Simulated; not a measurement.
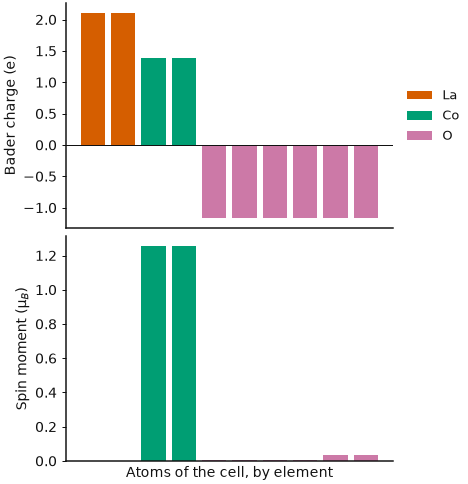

Bader charges of the atoms (positive: electrons lost), with their spin moments below. System: LaCoO₃, space group Pm-3m (No. 221), 10 atoms in the cell, a structure borrowed from another compound. Computed with an electronic-structure code: DFT with PBE, PAW plane waves, spin-polarised, 5×5×3 k mesh, 420 eV cutoff.

The Bader charges are La +2.10 e, Co +1.38 e and O −1.16 e. Summed over the cell, La gives up most (4.2 e) and O takes most (7.0 e). The largest moments sit on Co, up to 1.3 μB, all parallel; the cell's net moment is 2.6 μB.

The structure was built from a prototype or by substitution, so it need not be a known phase. The cell is at −9 GPa in this functional.

The run behind this (10 atoms in its input) took 90 s on 2 threads (processor not recorded). The program was a development build.
